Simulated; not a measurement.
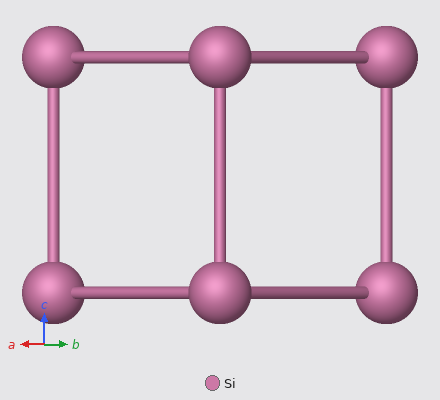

Si (Pm-3m, No. 221): coordinates from a relaxation with DFT, r2SCAN, plane waves (500 eV) with PAW, scalar-relativistic; the starting structure was generated, so it need not be a known form of this composition.

```cif
data_structure
_symmetry_space_group_name_H-M 'Pm-3m'
_symmetry_Int_Tables_number 221
_cell_length_a 2.5227
_cell_length_b 2.5227
_cell_length_c 2.5227
_cell_angle_alpha 90.000
_cell_angle_beta 90.000
_cell_angle_gamma 90.000
_cell_volume 16.05
loop_
_atom_site_label
_atom_site_type_symbol
_atom_site_symmetry_multiplicity
_atom_site_Wyckoff_symbol
_atom_site_fract_x
_atom_site_fract_y
_atom_site_fract_z
_atom_site_occupancy
Si1 Si 1 a 0.00000 0.00000 0.00000 1
```

### What will a Z-contrast image along [110] show? Simulation: incoherent imaging, intensity Z^1.8 per atom, probe width 1.05 Å, thin sample. The probe carries 15 % of its weight in a tail 2.5 times as wide. Shot noise was added.

The columns repeat on a rectangular net of 1.78 × 2.52 Å (plane group p2mm). All columns are alike (Si). The shortest distance between visible columns is 1.78 Å in projection. Along the beam the structure repeats every 3.57 Å (by the cell; the image doesn't show it).

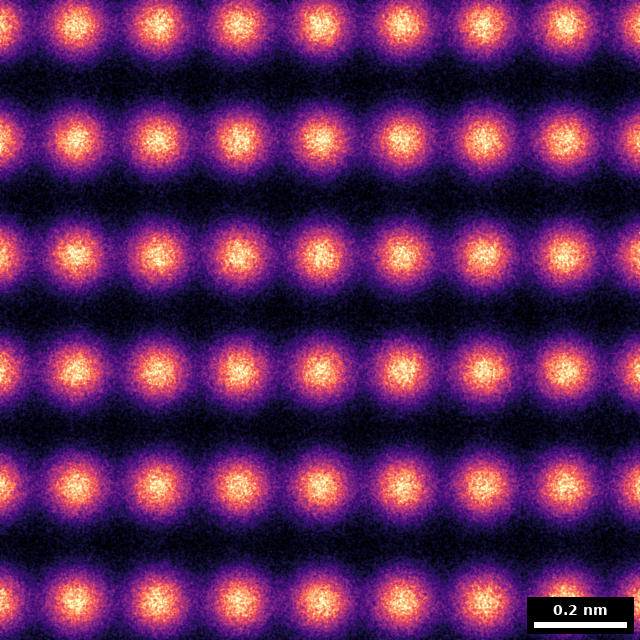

The simulated image.

The r2SCAN relaxation behind this took 7.9 s of wall time on one thread of Intel Xeon Platinum 8259CL (Skylake/Cascade Lake). Command: `dft run input.yaml --threads 1 --pin off --max-ram 3584MiB --backend cpu --events-out ev --progress --plain --runs-dir out`. The host was shared, and the program was a development build.
